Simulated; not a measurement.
In₃₁As₃₁: several calculations on one system

**1. Relaxation**

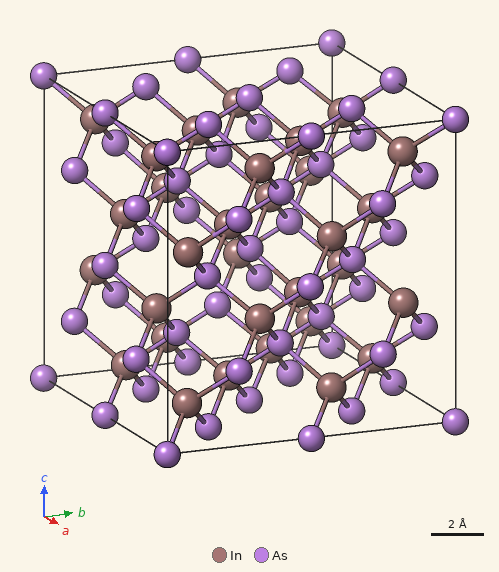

This is the input geometry for a relaxation of a defect cell of composition In₃₁As₃₁. Style: ball-and-stick. Shown: the cell of the calculation (origin shifted), slightly off an axis.

Method: DFT, PBEsol, PAW, plane waves.

Settings: plane-wave cutoff 420 eV; k-point mesh 1 × 1 × 1; mesh shifted by (0.25, 0.25, 0.25); collinear spin; atoms relaxed in a fixed cell; force threshold 0.03 eV/Å; at most 80 steps.

```xyz
62
Lattice="12.1747 0.0000 0.0000 0.0000 12.1747 0.0000 0.0000 0.0000 12.1747" Properties=species:S:1:pos:R:3 pbc="T T T"
In   12.1643   12.1448    0.0072
In   12.1594    0.0005    6.0863
In   12.1710    6.1024   12.1647
In    0.0219    6.0989    6.1101
In    6.0830    0.0410    0.0219
In    6.0768    0.0187    6.0889
In    6.0885    6.0583   12.1510
In    3.0696    3.0597   12.1692
In    3.0335    3.0563    6.0810
In    3.0320    9.0916   12.1702
In    3.0296    9.1198    6.0907
In    9.1118    3.0468    0.0313
In    9.1251    3.0468    6.0805
In    9.1116    9.1294   12.1629
In    9.1196    9.0768    6.0783
In    3.0721   12.1603    3.0481
In    3.0576   12.1531    9.1057
In    3.0523    6.0676    3.0396
In    3.0521    6.0698    9.0739
In    9.1073    0.0066    3.0740
In    9.0958   12.1738    9.1203
In    9.1667    6.0680    3.0612
In    9.1201    6.1178    9.1265
In    0.0054    3.0260    3.0408
In    0.0108    3.0703    9.1095
In   12.1601    9.1340    3.0022
In    0.0042    9.1499    9.0945
In    6.0953    3.0591    3.0296
In    6.0697    3.0357    9.1111
In    6.0948    9.1804    3.0449
In    6.0767    9.1405    9.1278
As    1.5469    1.5317    1.5197
As    1.5258    7.6283    1.5033
As    1.5201    7.5862    7.6134
As    7.5734    1.5437    1.5455
As    7.6005    1.5320    7.5897
As    7.6196    7.6186    1.5124
As    7.6086    7.6518    7.6142
As    4.5381    4.5681    1.5085
As    4.5884    4.5429    7.5879
As    4.5885   10.6323    1.5004
As    4.5717   10.6257    7.6025
As   10.6546    4.5864    1.5325
As   10.6131    4.5613    7.6019
As   10.6530   10.6401    1.5159
As   10.6721   10.6653    7.6114
As    4.5623    1.5399    4.5694
As    4.5769    1.5428   10.6463
As    4.5597    7.5883    4.5742
As    4.6100    7.6279   10.6443
As   10.6380    1.5368    4.5788
As   10.6511    1.5536   10.6513
As   10.6708    7.6121    4.5856
As   10.6739    7.6519   10.6574
As    1.5364    4.5728    4.5465
As    1.5527    4.5569   10.6648
As    1.5410   10.6549    4.5718
As    1.5211   10.6389   10.6249
As    7.5962    4.5553    4.5597
As    7.6072    4.5759   10.6651
As    7.6303   10.6490    4.5573
As    7.5830   10.6515   10.6610
```

Question: What does the optimiser find from here?

Answer: The energy falls by 0.879 eV per cell of the calculation in 6 geometry steps. The largest force component goes from 0.61 to 0.027 eV/Å. As38 moves most: 0.58 Å along [−1 −1 −1]. Largest moves by element: As 0.58 Å, In 0.55 Å. The cell doesn't change. Some distances before and after: In28–As35 2.585 → 2.711 Å, In9–As55 2.626 → 2.732 Å, In9–As47 2.631 → 2.736 Å, In31–As42 2.607 → 2.708 Å. Among the angles between lasting bonds that change: In15–As38–In31 111.9° → 97.3°, As38–In23–As54 109.2° → 123.4°, In2–As51–In20 108.9° → 96.3°. The run took 11 s on 1 × NVIDIA GB200 with 8 threads of Arm Neoverse-V2, peak memory 2.3 GiB.

Step by step:

```tsv
step	E − E(0), meV/atom	largest force component, eV/Å
0	0.00	0.6106
1	-8.11	0.2500
2	-11.23	0.1296
3	-12.69	0.1413
4	-13.43	0.1459
5	-14.01	0.0795
6	-14.18	0.0267
```

The end point in the same view:

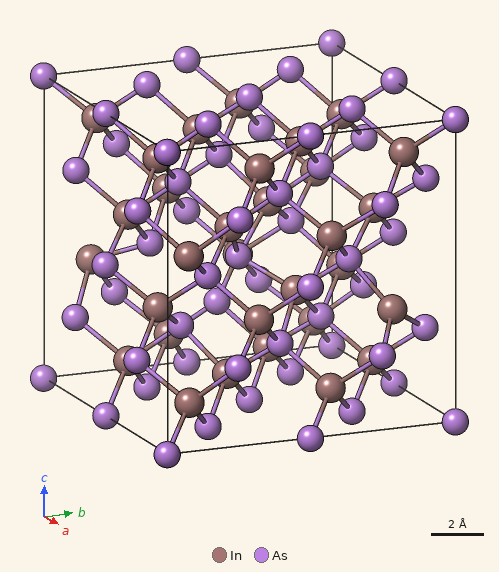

**2. Relaxation**

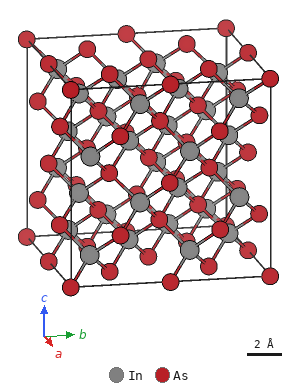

A defect cell of composition In$_{31}$As$_{31}$, before the relaxation. A ball-and-stick model of the cell of the calculation (origin shifted), seen slightly off an axis.

Computed with an electronic-structure code, DFT, PBEsol, PAW, plane waves.

Set-up: plane-wave cutoff 420 eV; k-point mesh 1 × 1 × 1; mesh shifted by (0.25, 0.25, 0.25); no spin polarisation; atoms relaxed in a fixed cell; force threshold 0.03 eV/Å; at most 80 steps.

```xyz
62
Lattice="12.1747 0.0000 0.0000 0.0000 12.1747 0.0000 0.0000 0.0000 12.1747" Properties=species:S:1:pos:R:3 pbc="T T T"
In   12.1643   12.1448    0.0072
In   12.1594    0.0005    6.0863
In   12.1710    6.1024   12.1647
In    0.0219    6.0989    6.1101
In    6.0830    0.0410    0.0219
In    6.0768    0.0187    6.0889
In    6.0885    6.0583   12.1510
In    3.0696    3.0597   12.1692
In    3.0335    3.0563    6.0810
In    3.0320    9.0916   12.1702
In    3.0296    9.1198    6.0907
In    9.1118    3.0468    0.0313
In    9.1251    3.0468    6.0805
In    9.1116    9.1294   12.1629
In    9.1196    9.0768    6.0783
In    3.0721   12.1603    3.0481
In    3.0576   12.1531    9.1057
In    3.0523    6.0676    3.0396
In    3.0521    6.0698    9.0739
In    9.1073    0.0066    3.0740
In    9.0958   12.1738    9.1203
In    9.1667    6.0680    3.0612
In    9.1201    6.1178    9.1265
In    0.0054    3.0260    3.0408
In    0.0108    3.0703    9.1095
In   12.1601    9.1340    3.0022
In    0.0042    9.1499    9.0945
In    6.0953    3.0591    3.0296
In    6.0697    3.0357    9.1111
In    6.0948    9.1804    3.0449
In    6.0767    9.1405    9.1278
As    1.5469    1.5317    1.5197
As    1.5258    7.6283    1.5033
As    1.5201    7.5862    7.6134
As    7.5734    1.5437    1.5455
As    7.6005    1.5320    7.5897
As    7.6196    7.6186    1.5124
As    7.6086    7.6518    7.6142
As    4.5381    4.5681    1.5085
As    4.5884    4.5429    7.5879
As    4.5885   10.6323    1.5004
As    4.5717   10.6257    7.6025
As   10.6546    4.5864    1.5325
As   10.6131    4.5613    7.6019
As   10.6530   10.6401    1.5159
As   10.6721   10.6653    7.6114
As    4.5623    1.5399    4.5694
As    4.5769    1.5428   10.6463
As    4.5597    7.5883    4.5742
As    4.6100    7.6279   10.6443
As   10.6380    1.5368    4.5788
As   10.6511    1.5536   10.6513
As   10.6708    7.6121    4.5856
As   10.6739    7.6519   10.6574
As    1.5364    4.5728    4.5465
As    1.5527    4.5569   10.6648
As    1.5410   10.6549    4.5718
As    1.5211   10.6389   10.6249
As    7.5962    4.5553    4.5597
As    7.6072    4.5759   10.6651
As    7.6303   10.6490    4.5573
As    7.5830   10.6515   10.6610
```

**What does the optimiser find from here?**

The largest move is that of As38, 0.62 Å along [−1 −1 −1]. Largest moves by element: As 0.62 Å, In 0.57 Å. The cell stays as it was. Among the contacts that change: In28–As35 2.585 → 2.708 Å, In18–As55 2.608 → 2.708 Å, In10–As33 2.585 → 2.684 Å, In9–As47 2.631 → 2.720 Å. Bond angles that change, for instance: In15–As38–In31 111.9° → 96.1°, As38–In23–As54 109.2° → 123.8°, In2–As51–In20 108.9° → 95.9°. After 8 geometry steps the energy has fallen by 0.955 eV per cell of the calculation. Largest force component: 0.63 eV/Å at the start, 0.016 eV/Å at the end.

The end point in the same view:

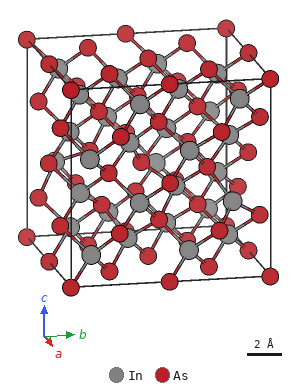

**3. Defect**

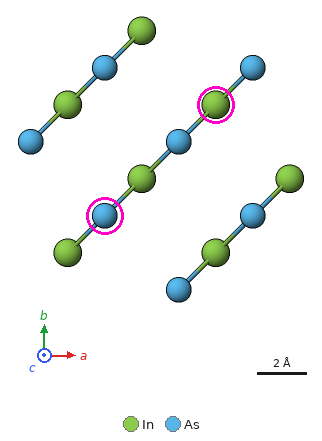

Perfect InAs. The picture is a ball-and-stick view of the atoms within 6.0 Å of one point, in a slice 4.2 Å thick across the line of sight, seen along the c axis.

Level of theory: DFT, PBEsol, PAW, plane waves. Settings: plane-wave cutoff 420 eV; k-point mesh 1 × 1 × 1; mesh shifted by (0.25, 0.25, 0.25); collinear spin. Fermi-Dirac smearing of 0.01 eV. The axes drawn are those of the host's conventional cell.

An indium atom is taken out (a vacancy) and an arsenic atom is taken out (a vacancy), the two sites 6.6 Å apart at the ringed places, in charge state 0. The supercell has 64 sites, and the atoms are relaxed at the host's cell.

Q: How do the neighbours respond?

A: Around the empty In site the host had 4 As at 2.64 Å; after relaxation the nearest atoms are 4 As at 2.08 to 2.40 Å. Around the empty As site the host had 4 In at 2.64 Å; after relaxation the nearest atoms are 3 In at 2.27 to 2.46 Å. Of the host's atoms, an indium atom moves furthest from its site, by 0.57 Å. The cell's net moment is 1.98 μB.

The relaxed defect, seen from the same direction:

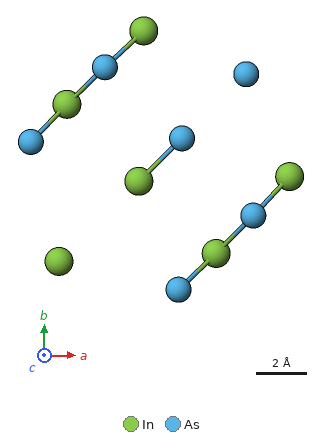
